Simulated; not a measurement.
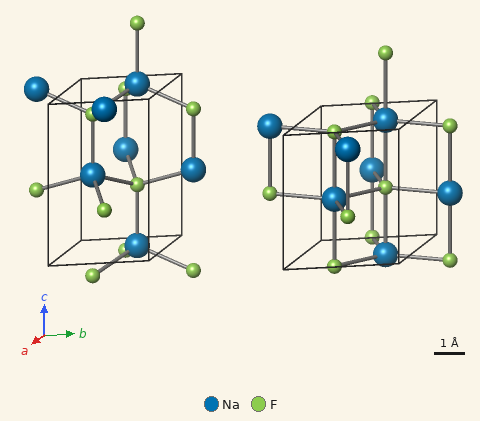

Two geometries of solid NaF (a generated structure, set up in P6_3mc), drawn at one scale. One is the start of a relaxation, the other its converged end. The picture is a ball-and-stick view of the cell of the calculation, seen slightly off an axis.

The calculation used DFT, PBE, PAW with the program's default frozen-core files, scalar-relativistic. Settings: plane-wave cutoff 420 eV; k-point mesh 11 × 11 × 6; occupations fermi dirac; smearing width 0.03 eV; no spin polarisation; cell and atoms relaxed; force threshold 0.005 eV/Å; at most 80 steps.

Q: Which geometry has the lower energy?

A: The right one is the relaxed one. Case: cell and atoms relaxed from a first guess. The largest moves relative to the cell, 0.29 Å, are those of Na and F atoms. Largest moves by element: F 0.29 Å, Na 0.29 Å. The drawn cell changes as follows: a = b 3.434 → 3.942 Å (+14.8 %), c 5.598 → 4.656 Å (−16.8 %); the volume changes by +9.6 %. Among the contacts that change: F–Na 3.493 → 2.328 Å, F–Na 2.105 → 2.328 Å, F–Na 2.101 → 2.276 Å, Na–Na 3.430 → 3.255 Å. New near contacts form: F–Na (3.49 → 2.33 Å). Bond angles that change, for instance: F–Na–F 109.3° → 90.0°, Na–F–Na 109.3° → 90.0°, F–Na–F 109.6° → 120.0°. The space group (tolerance 0.01 Å) goes from P6_3mc (No. 186) to P6_3/mmc (No. 194). After 15 accepted moves (19 points after the start) the energy has fallen by 105 meV per atom. The largest force component goes from 0.031 to under 0.0001 eV/Å. The pressure goes from 8.63 to 0.02 GPa. The SCF was repeated 4 times at an unchanged geometry on a basis and grid sized afresh for the cell, which shifted the energy by 13.6 meV per atom at most.

The run behind this (4 atoms in its input) needed 1.9 min of wall time on one thread (processor not recorded). The program was a development build.
